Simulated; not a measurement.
Zn₃Se₄

Input file:

```
crystal:
  lattice:
    - [0.030703, 5.708107, -5.631358]
    - [-5.61158, -0.016566, -5.617222]
    - [-5.628066, 5.710456, 0.033051]
  atoms:
    - { symbol: Zn, position: [0.4581238337, 0.9836618727, 0.5411973274] }
    - { symbol: Zn, position: [0.0126897619, 0.9850774207, 0.5121296917] }
    - { symbol: Zn, position: [0.4595201806, 0.5170484283, 0.5400815625] }
    - { symbol: Zn, position: [0.4621536805, 0.0369700007, 0.9642521672] }
    - { symbol: Zn, position: [0.0380126422, 0.9837047395, 0.9598761883] }
    - { symbol: Zn, position: [0.0398399674, 0.5174806648, 0.9581492942] }
    - { symbol: Se, position: [0.6611213552, 0.9905204402, 0.1639527641] }
    - { symbol: Se, position: [0.0976767125, 0.1394287622, 0.1232245039] }
    - { symbol: Se, position: [0.6630397312, 0.682819358, 0.1628626024] }
    - { symbol: Se, position: [0.2391037442, 0.6095699545, 0.0420388994] }
    - { symbol: Se, position: [0.6226576009, 0.1386395012, 0.6001145311] }
    - { symbol: Se, position: [0.0995768364, 0.1738190113, 0.6010385024] }
    - { symbol: Se, position: [0.5406667715, 0.6102442163, 0.7404403864] }
    - { symbol: Se, position: [0.1013918794, 0.6214333222, 0.5995284363] }
basis:
  ecutwfc: 420
kpoints:
  mp_grid: { grid: [5, 5, 5] }
hamiltonian:
  xc: pbe
scf:
  occupations: { method: gaussian, width: 0.02 }
  n_extra_bands: 8
output:
  forces: true
  stress: true
  eigenvalues: true
  populations: true
  dos:
    method: { smearing: { sigma: 0.1, scheme: gaussian } }
    projected: true
    de: 0.02
  write_density: true
  write_potential: true
  elf: true
  volumetric_format: npy
```

Launched as:

```sh
dft run input.yaml --threads 4 --pin off --max-ram 9216MiB --backend cpu --events-out ev --progress --plain --runs-dir out
```

Below, planes, directions and counts refer to the conventional cell (a = 7.94 Å, b = 8.01 Å, c = 8.02 Å, α = 119.95°, β = 119.45°, γ = 90.06°).

Space group P1; a generated structure, not necessarily the stable one.

These are results of an electronic-structure code, DFT PBE, scalar-relativistic, plane waves, PAW, not measurements.

The density is the valence pseudo-density of a PAW calculation; it isn't the true density close to the nuclei.

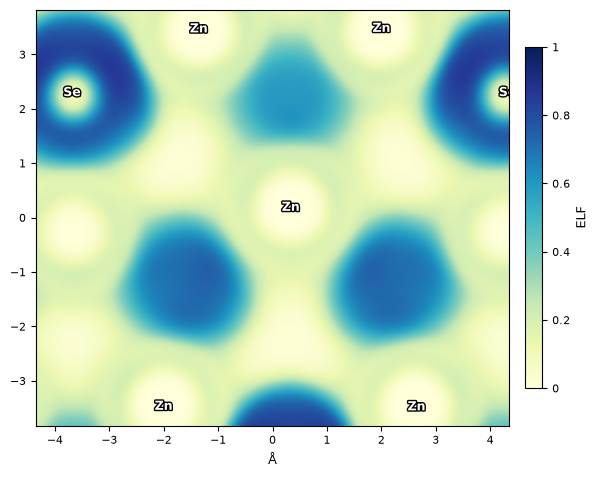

Figure 1. Electron localisation function on the (100) plane of the conventional cell.

What does the map show?

Answer. The section cuts through Zn and Se sites.
Atoms just off the plane (Zn, 0.3 Å away) can leave unmarked features too.

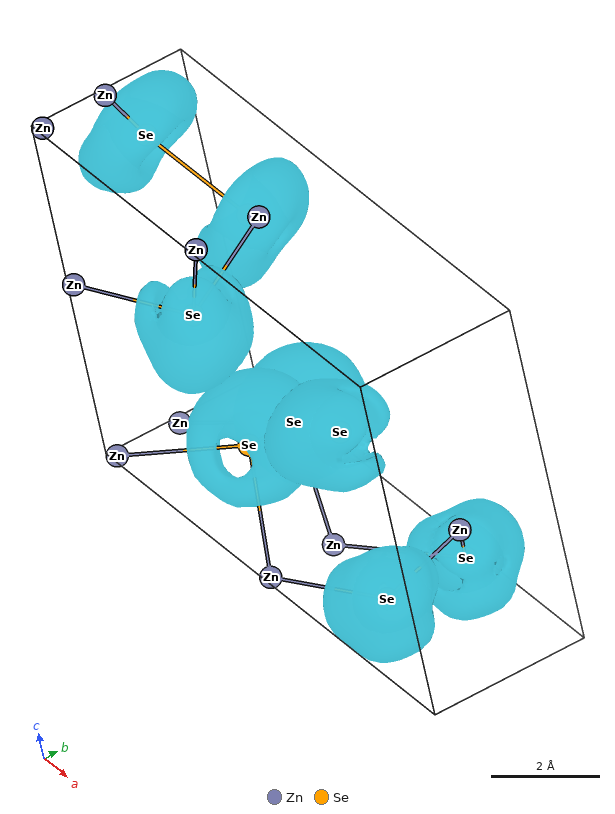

Figure 2. Isosurface of the ELF at 0.75 (cyan), seen slightly off an axis. Only the valence region is drawn (cores and ρ < 0.01 e/Å³ removed). Sticks mark near contacts.

What do the ELF domains correspond to?

Answer. The surface consists of eight regions wrapped around Se (the valence shell of each), counted in one cell of 14 atoms. Regions shared between cells count once. Profiles from the grid: Zn–Se (2.40 Å): the ELF is about 0.60 at the midpoint. Se–Se (2.41 Å): the ELF peaks at about 0.70 between the atoms.

Metal or insulator at this level of theory?

Answer. It is gapped, with a Kohn–Sham gap of 1.2 eV on the k-point mesh (the band edges may lie off the mesh, which would make the gap smaller).

The PBE single point behind this (14 atoms in its input) took 90 s on 4 threads of Intel Xeon Platinum 8488C (Sapphire Rapids), with a peak memory of 2.2 GiB. The host was shared, and the program was a development build.
